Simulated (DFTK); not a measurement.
# Ge (P-3m1) in DFTK: reference runs

Aim: a first look at Ge with PBE, on the cell as given.

All numbers are computed with DFTK 0.8.2; they aren't measurements. Logs are shortened: lines on timing, memory, paths and dates and some standing lists are left out, and cuts for length are marked.

## 1. Starting point

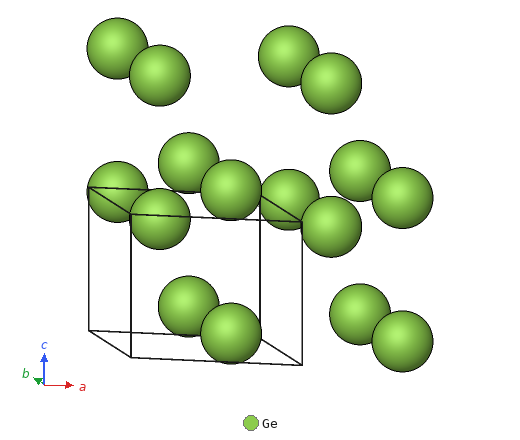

The structure, seen slightly off an axis (germanium green).

The cell was built by a generator and needn't be a form met in nature.

## 2. Single point, PBE

run.jl reads:

```julia
using DFTK
using PseudoPotentialData
using Unitful, UnitfulAtomic
using LinearAlgebra, Printf
include("save.jl")
disable_threading()

# lattice vectors are the columns
lattice = austrip(1u"Å") * [       4.09041        -2.0452            0.0;
                      0.0         3.5424            0.0;
                      0.0            0.0        3.32658]
symbols   = [:Ge, :Ge]
positions = [[0.66667, 0.33333, 0.14086],
             [0.33333, 0.66667, 0.85914]]
pseudopotentials = PseudoFamily("dojo.nc.sr.pbe.v0_4_1.standard.upf")
elements = Dict(s => ElementPsp(s, pseudopotentials) for s in unique(symbols))
atoms    = [elements[s] for s in symbols]

build_model(lattice, positions; symmetries=true) =
    model_DFT(lattice, atoms, positions;
              functionals=PBE(),
              temperature=austrip(0.05u"eV"),
              smearing=Smearing.FermiDirac(),
              symmetries)
Ecut  = 39.0  # hartree
kgrid = [8, 8, 8]
tol   = 1e-6
to_GPa = ustrip(uconvert(u"GPa", 1u"hartree/bohr^3"))

model = build_model(lattice, positions)
basis = PlaneWaveBasis(model; Ecut, kgrid)
display(basis)
scfres = self_consistent_field(basis;
                               tol,
                               nbandsalg=AdaptiveBands(model; n_bands_converge=19))
display(scfres.energies)
@printf "Fermi level: %.6f eV\n" ustrip(auconvert(u"eV", something(scfres.εF, NaN)))
forces = compute_forces_cart(scfres)
println("Forces (eV/Å)")
for (s, f) in zip(symbols, forces)
    @printf "%-3s %12.6f %12.6f %12.6f\n" s ustrip.(auconvert.(u"eV/Å", f))...
end
stress = compute_stresses_cart(scfres)
println("Stress (GPa)")
display(round.(stress * to_GPa; digits=4))
println("Levels at the first k-point (eV): ", round.(ustrip.(auconvert.(u"eV", scfres.eigenvalues[1][1:scfres.n_bands_converge])); digits=4))
save_scf!(scfres; forces, stress)
```

Potentials or basis: dojo.nc.sr.pbe.v0_4_1.standard.upf (PBE).

Started as:

```console
julia --threads=1 run.jl  # save.jl only writes the numbers to a file and isn't shown; printed stress counts tension as positive; times include loading and compiling
```

Log:

```text
PlaneWaveBasis discretization:

    Ecut                 : 39.0 Ha
    fft_size             : (45, 45, 40), 81000 total points
    kgrid                : MonkhorstPack([8, 8, 8])
    num.   red. kpoints  : 512
    num. irred. kpoints  : 150

    Discretized Model(gga_x_pbe+gga_c_pbe, 3D):
        lattice (in Bohr)    : [7.72975   , -3.86487  , 0         ]
                               [0         , 6.69417   , 0         ]
                               [0         , 0         , 6.28633   ]
        unit cell volume     : 325.28 Bohr³

        atoms                : Ge₂
        pseudopot. family    : PseudoFamily("dojo.nc.sr.pbe.v0_4_1.standard.upf")

        num. electrons       : 28
        spin polarization    : none
        temperature          : 0.0018375 Ha
        smearing             : DFTK.Smearing.FermiDirac()

        terms                : Kinetic()
                               AtomicLocal()
                               AtomicNonlocal()
                               Ewald(nothing)
                               PspCorrection()
                               Hartree()
                               Xc(gga_x_pbe, gga_c_pbe)
                               Entropy()
n     Energy            log10(ΔE)   log10(Δρ)   Diag   Δtime
---   ---------------   ---------   ---------   ----   ------
  1   -178.6178025351                   -1.10    4.7    30.4s
  2   -178.6198165182       -2.70       -1.55    1.0    12.9s
  3   -178.6202472550       -3.37       -1.84    2.0    18.2s
  4   -178.6202564830       -5.03       -2.17    1.0    13.7s
  5   -178.6202687840       -4.91       -2.50    1.1    13.0s
  6   -178.6202710204       -5.65       -3.03    1.9    16.5s
  7   -178.6202713607       -6.47       -3.35    1.4    13.0s
  8   -178.6202714459       -7.07       -4.12    1.9    16.4s
  9   -178.6202714515       -8.25       -4.77    2.4    19.6s
 10   -178.6202714516       -9.95       -5.16    2.0    15.1s
 11   -178.6202714516      -10.66       -5.90    2.0    18.2s
 12   -178.6202714516      -11.84       -6.51    2.2    15.1s
Energy breakdown (in Ha):
    Kinetic             134.0047788
    AtomicLocal         -135.9806053
    AtomicNonlocal      -94.2860458
    Ewald               -98.7045999
    PspCorrection       5.3216651
    Hartree             54.6101978
    Xc                  -43.5853479
    Entropy             -0.0003142

    total               -178.620271451647
Fermi level: 3.339023 eV
Forces (eV/Å)
Ge     -0.000243     0.000214     0.011698
Ge      0.000243    -0.000214    -0.011698
Stress (GPa)
3×3 StaticArraysCore.SMatrix{3, 3, Float64, 9} with indices SOneTo(3)×SOneTo(3):
  0.2122  -0.0007   0.0009
 -0.0007   0.2114  -0.0005
  0.0009  -0.0005   4.1963
Levels at the first k-point (eV): [-21.2952, -21.2952, -21.2424, -21.2283, -21.2283, -21.2216, -21.1143, -21.1143, -21.0744, -21.0744, -8.5744, 0.7775, 2.2972, 2.2975, 5.7165, 6.3244, 6.3247, 6.6044, 10.1257]
```

Run time: 5.8 min. Hardware: 1 thread of AMD EPYC 9R45 (Zen 5), shared host; peak memory 3.2 GiB.

What came out:

```yaml
Free_energy: -4860.5052 eV
Pressure: -1.5 GPa
Largest_force: 0.012 eV/Å
Band_gap_on_the_k_mesh: none (metal or under the smearing width)
```

Forces on the atoms (eV/Å):
```
Ge   0.000  0.000  0.012
Ge   0.000  0.000 -0.012
```

Stress tensor (GPa, compression positive):
```
-0.21  0.00  0.00
 0.00 -0.21  0.00
 0.00  0.00 -4.20
```

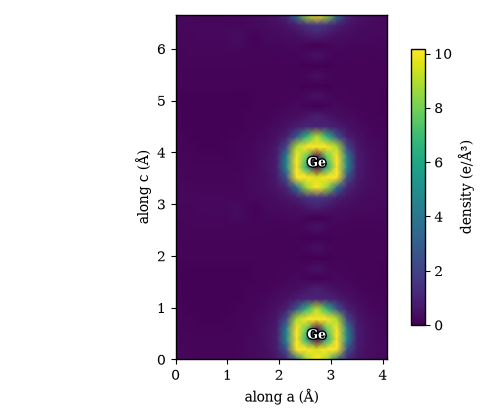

Electron density as the program wrote it (valence pseudo-density) in the ac plane at y = 0.333 (fractional), which holds Ge.
